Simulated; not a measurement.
Run report: GaN, single-point calculation

- system: GaN (F-43m, 2 atoms in the cell)
- method: DFT PBEsol, scalar-relativistic, plane waves, PAW, no spin polarisation

The structure was built on a prototype by a generator; it need not be a known phase. Figures and captions count atoms from 1; the log counts them from 0 in places.

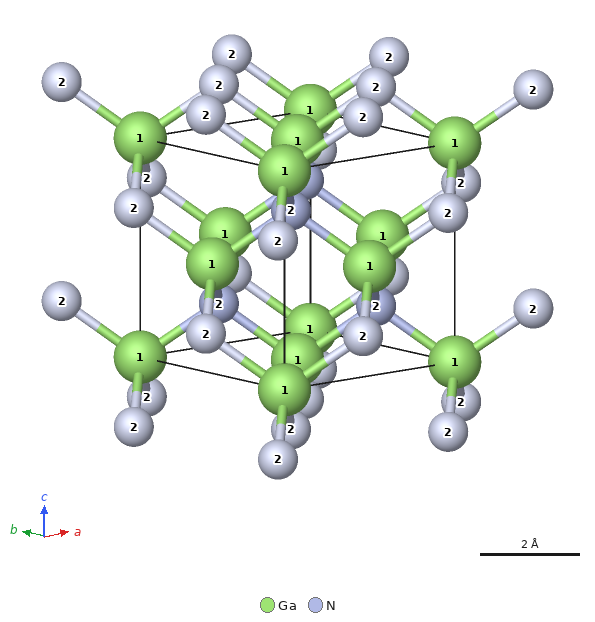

*The structure as given in the input (ball-and-stick view of the cell 4 times as large as that of the calculation, set on its symmetry axes, seen at an oblique angle; neighbours outside the cell are drawn fainter; atoms are numbered from 1 in the order of the input).*

Near neighbours in the crystal (not all of them lie inside the picture): Ga has 4 N at 1.95 Å; N has 4 Ga at 1.95 Å.

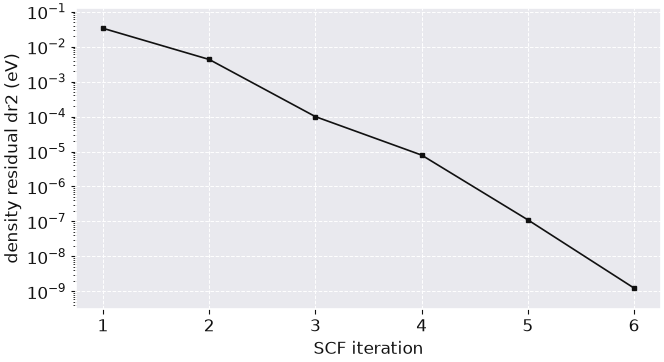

*Convergence of the self-consistent field: density residual dr2 against the SCF iteration.*

The residual falls at every step.

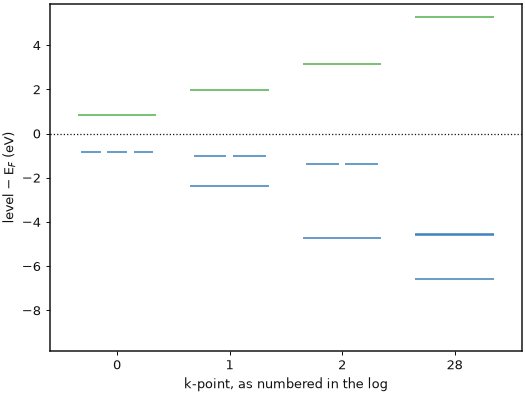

*Kohn–Sham levels near the Fermi level (dotted) at the few k-points that the log prints; levels within 0.02 eV of each other stand side by side.*

Among these points the highest filled and lowest empty levels are 1.66 eV apart, which is the gap on the mesh.

The input that produced these results follows, with the program's output.

## Input file
```yaml
crystal:
  lattice:
    - [0.0, 2.25350061, 2.25350061]
    - [2.25350061, 0.0, 2.25350061]
    - [2.25350061, 2.25350061, 0.0]
  atoms:
    - { symbol: Ga, position: [0.0, 0.0, 0.0] }
    - { symbol: "N", position: [0.25, 0.25, 0.25] }
basis:
  ecutwfc: 420
kpoints:
  mp_grid: { grid: [8, 8, 8] }
hamiltonian:
  xc: pbesol
scf:
  occupations: { method: gaussian, width: 0.1 }
output:
  forces: true
  stress: true
  eigenvalues: true
```

Run as:
```bash
dft run input.yaml --threads 1 --pin off --max-ram 2560MiB --backend cpu --events-out ev --progress --plain --runs-dir out
```

## Output
```
Engine: dft, aarch64-unknown-linux-gnu
Pseudopotentials: kind: paw
Pseudopotential: Ga, paw, valence charge 13, recommended cutoff 420 eV (normal), Ga.paw
Pseudopotential: N, paw, valence charge 5, recommended cutoff 420 eV (normal), N.paw
Functional definition: PBEsol
  exchange = pbesol_x
  correlation = pbesol_c
Crystal: 2 atoms, lattice volume = 22.888 Å³
Basis set: ecut = 420 eV, 459 PW (Γ), exchange–correlation on 48×48×48 points (8 copies of the dense FFT grid, shifted against one another)
Bands: 13, of which v1, the nominal top of the filled ones, is band 9 counted from 1 (8 counted from 0)
Symmetry: 24 space group operations
Space group: F-43m (ITA 216), of the structure as read, at distance tolerance 2.8e-5 Å
k-points: 29 of 512 (time reversal used)
Non-local potential: Ga, projectors of the file, l = 0: 2, l = 1: 2, l = 2: 3, l = 3: 1
Non-local potential: N, projectors of the file, l = 0: 2, l = 1: 2, l = 2: 1
PAW form: soft (Blöchl's): semilocal exchange-correlation on the pseudo side does not see the compensation charge
PAW frozen core: Ga, regenerated for the run's functional, and the local potential with it (the file was generated under x = pbe(κ = 0.804, μ = 0.2195149727645171), c = pbe(β = 0.06672455060314922))
PAW frozen core: N, regenerated for the run's functional, and the local potential with it (the file was generated under x = pbe(κ = 0.804, μ = 0.2195149727645171), c = pbe(β = 0.06672455060314922))
PAW one-centre angular grid: Ga, 590 points (default); XC on 64 Gauss nodes
PAW one-centre angular grid: N, 110 points (default); XC on 64 Gauss nodes
Initial density: superposition of atomic densities (neutral atoms: chi_scale 0, normalization atom), corrected by the library's trained network
Initial wavefunctions: pseudopotential atomic-orbital guess
Functional: x = pbesol(κ = 0.804, μ = 0.12345679012345678), c = pbesol(β = 0.046)
SCF iter   1: F=—  HF=-4122.843676 eV  |F-HF|=—  |Δ(HF+E_count)|=         —  Δρ=1.22e-2  dr2=3.34e-2  ethr=1.77e-3  ⟨swp⟩=4.7  Hψ=1903  notcnv=0
preconditioner: auto → none  [insulator: Δε(μ)=1.570 eV  Ē_g=18.626 eV  σ=0.100 eV  W_gap=1.00  n_scr=8 (ndim 8)  ℏωp=32.9 eV  f_vac=0.001  D(μ)=0.00/eV (n_scr^D=0)  ε∞_Penn≈4.1]
SCF iter   2: F=—  HF=-4122.835312 eV  |F-HF|=—  |Δ(HF+E_count)|=   8.36e-3  Δρ=4.06e-3  dr2=4.29e-3  ethr=1.86e-4  ⟨swp⟩=1.2  Hψ=615  notcnv=0
SCF iter   3: F=—  HF=-4122.834242 eV  |F-HF|=—  |Δ(HF+E_count)|=   1.07e-3  Δρ=1.02e-3  dr2=9.94e-5  ethr=2.38e-5  ⟨swp⟩=2.5  Hψ=551  notcnv=0
SCF iter   4: F=—  HF=-4122.834158 eV  |F-HF|=—  |Δ(HF+E_count)|=   8.45e-5  Δρ=3.21e-4  dr2=7.90e-6  ethr=5.52e-7  ⟨swp⟩=2.2  Hψ=603  notcnv=0
SCF iter   5: F=—  HF=-4122.834161 eV  |F-HF|=—  |Δ(HF+E_count)|=   2.81e-6  Δρ=2.66e-5  dr2=1.11e-7  ethr=4.39e-8  ⟨swp⟩=2.0  Hψ=596  notcnv=0
SCF iter   6: F=-4122.834161 eV  HF=-4122.834161 eV  |F-HF|=5.21e-10  |Δ(HF+E_count)|=   1.87e-8  Δρ=3.72e-6  dr2=1.24e-9  ethr=5.56e-10  ⟨swp⟩=4.8  Hψ=1503  notcnv=0
SCF 1 converged in 6 iterations: F = -4122.834161 eV  dr2 = 1.24e-9
  greatest PAW one-centre occupation: 0.995 electrons in one spin orbital (limit 2), on the Ga atom at site 0 (counted from 0), in its partial waves of l = 2
SCF converged after 6 iterations
Free energy (F): -4122.834161 eV
Harris-Foulkes:  -4122.834161 eV  (|F-HF|=5.21e-10)
Internal energy: -4122.834161 eV  (E = F + TS)
E sigma→0 (E₀):  -4122.834161 eV
Fermi energy:    10.345590 eV
--- Per-component energies (eV) ---
  E_band       = -8.211978
  E_kinetic    = 246.428460
  E_local      = -1949.951964  (includes V_loc(G=0)·N_el)
  E_nonlocal   = 475.413008
  E_hartree    = 895.328061
  E_xc         = -127.610800
  E_vxc        = -133.755869  (∫ρ·V_xc dr)
  E_paw        = -2075.897181  (= ΣΔE_a)
  E_vpaw       = -437.002153  (= ΣTr[D̂ρ^β])
  E_aug_tail   = 0.000130  (compensation charges beyond the density's cutoff)
  E_ewald      = -1587.434952
  E_core_change = 0.891077  (= ΣΔE_core)
  E_smearing   = -0.000000  (= −TS)
  E_closure    = -0.000000  (closes the sum)
  Σ components = -4122.834161   (vs F -4122.834161, Δ=0.00e0)
--- Forces (eV/Å), atoms counted from 1 ---
  atom   1  Ga     0.00000000     0.00000000    -0.00000000
  atom   2  N     -0.00000000     0.00000000    -0.00000000
  max |Σ_I F_I| component: 5.78e-17 eV/Å
--- Stress (GPa, compression-positive) ---
       -1.115174       0.000000      -0.000000
        0.000000      -1.115174       0.000000
       -0.000000       0.000000      -1.115174
  P = ⅓ Tr σ = -1.1152 GPa (-11.152 kbar)
--- Band table (eV; the first three rows and the last of 29) ---
  k-point 0: bands = ["-6.4152", "-3.9709", "-3.9709", "-3.9709", "-3.6508", "-3.6508", "9.5101", "9.5101", "9.5101", "11.1745", "19.7113", "19.7113", "19.7113"]
  k-point 1: bands = ["-6.2453", "-3.9503", "-3.9503", "-3.9067", "-3.6525", "-3.6525", "7.9657", "9.3467", "9.3467", "12.3311", "18.9991", "19.9504", "19.9504"]
  k-point 2: bands = ["-5.8682", "-3.9099", "-3.9099", "-3.6461", "-3.6461", "-3.6020", "5.6216", "8.9838", "8.9838", "13.5065", "18.1836", "20.1689", "20.1689"]
  k-point 28: bands = ["-5.3388", "-3.8246", "-3.7970", "-3.6421", "-3.6407", "-1.6401", "3.7666", "5.7651", "5.8158", "15.6228", "17.8589", "19.6751", "20.4410"]
```

## Results in brief

```tsv
quantity	value
outcome	converged
space group (tolerance 0.01 Å)	F-43m (216)
electrons treated	18
free energy	−4122.8342 eV
Fermi energy	10.346 eV
gap on the k-point mesh	1.66 eV
pressure	−1.12 GPa
largest force (length of the vector)	under 0.001 eV/Å
hardware	1 thread of Arm Neoverse V2, 24 GiB of memory available, shared host
wall time	0.96 s
peak memory	0.27 GiB
```
